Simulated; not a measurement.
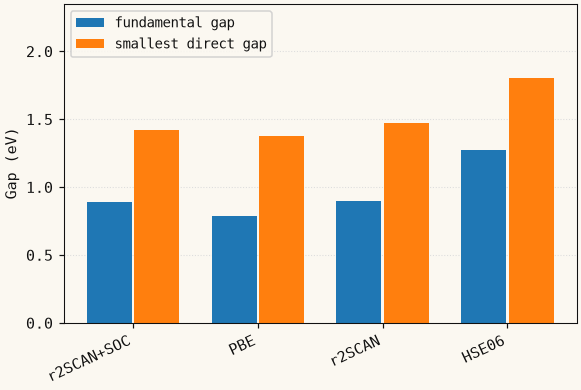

Gaps of MoSe₂, space group P6_3/mmc (No. 194), 6 atoms in the cell, 2H (MoS2) bulk type, uniaxial (z) strain −2.0%, at several levels of theory on one cell (plane waves and PAW; edges over the mesh and the special points).

### How does the gap depend on the level, and does its kind change?

In rising order: PBE 0.78 eV, r2SCAN+SOC 0.89 eV, r2SCAN 0.90 eV and HSE06 1.27 eV. It is indirect at every level.

Time and hardware: 4 timed runs behind this took 4.9 to 45 s of wall time each, on 2 threads of AMD EPYC 7R13 (Zen 3), plus one NVIDIA H100 GPU for 2 of the runs. Shared hosts; development build.
